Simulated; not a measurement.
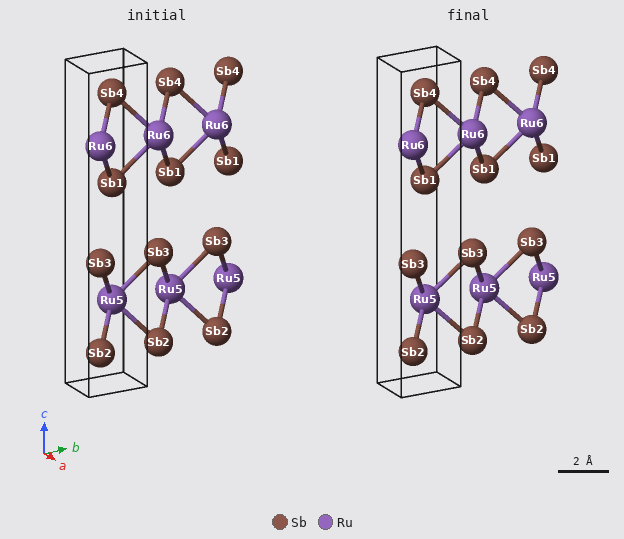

The structure of crystalline Sb2Ru (built on the Te2Mo-194 type type) before (left) and after (right) a relaxation, at one scale.

A ball-and-stick model of the cell of the calculation, repeated 1 × 3 × 1 with one cell outlined, seen slightly off an axis.

These are results of DFT, r2SCAN+rVV10, plane waves, PAW, not measurements.

Input file:
```yaml
crystal:
  lattice:
    - [3.3682299304, 0.0, 0.0]
    - [-1.6841149652, 2.9169726855, 0.0]
    - [0.0, 0.0, 13.1640862876]
  atoms:
    - { symbol: Sb, position: [0.3333333333, 0.6666666667, 0.6112130415] }
    - { symbol: Sb, position: [0.6666666667, 0.3333333333, 0.1112130415] }
    - { symbol: Sb, position: [0.6666666667, 0.3333333333, 0.3887869585] }
    - { symbol: Sb, position: [0.3333333333, 0.6666666667, 0.8887869585] }
    - { symbol: Ru, position: [0.3333333333, 0.6666666667, 0.25] }
    - { symbol: Ru, position: [0.6666666667, 0.3333333333, 0.75] }
kpoints:
  mp_grid: { grid: [12, 12, 2] }
hamiltonian:
  xc: r2scan
  dispersion: rvv10
scf:
  occupations: { method: fermi_dirac, width: 0.03 }
relax:
  f_tol: 0.01
  cell: {}
  max_steps: 120
```

Launched with:
```bash
dft run input.yaml --threads 2 --pin off --max-ram 2211MiB --backend cpu --events-out ev --progress --plain --runs-dir out
```

**What changed between the two?**

The largest moves relative to the cell, 0.057 Å, are those of Sb1, Sb2, Sb3 and Sb4. Sb1 goes along +c. Ru stays in place. The volume changes by +4.7 %, with a = b 3.368 → 3.436 Å (+2.0 %), c 13.164 → 13.240 Å (+0.6 %). Among the angles between lasting bonds that change: Sb1–Ru6–Sb4 86.4° → 83.8°. The space group stays P6_3/mmc (No. 194). The energy falls by 8.0 meV per atom in 4 accepted moves (6 points after the start). The largest force component goes from 0.096 to 0.00013 eV/Å. Pressure: 1.83 GPa at the start and 0.01 GPa at the end. The line search rejected the trial step at point 1 of the run, counted from 0. The SCF was repeated once at an unchanged geometry on a basis and grid sized afresh for the cell, which shifted the energy by 0.3 meV per atom at most.

Cost: the r2SCAN+rVV10 relaxation behind this (6 atoms in its input) took 2.6 min on 2 threads of Arm Neoverse V1, with a peak memory of 1 GiB. The host was shared, and the program was a development build.
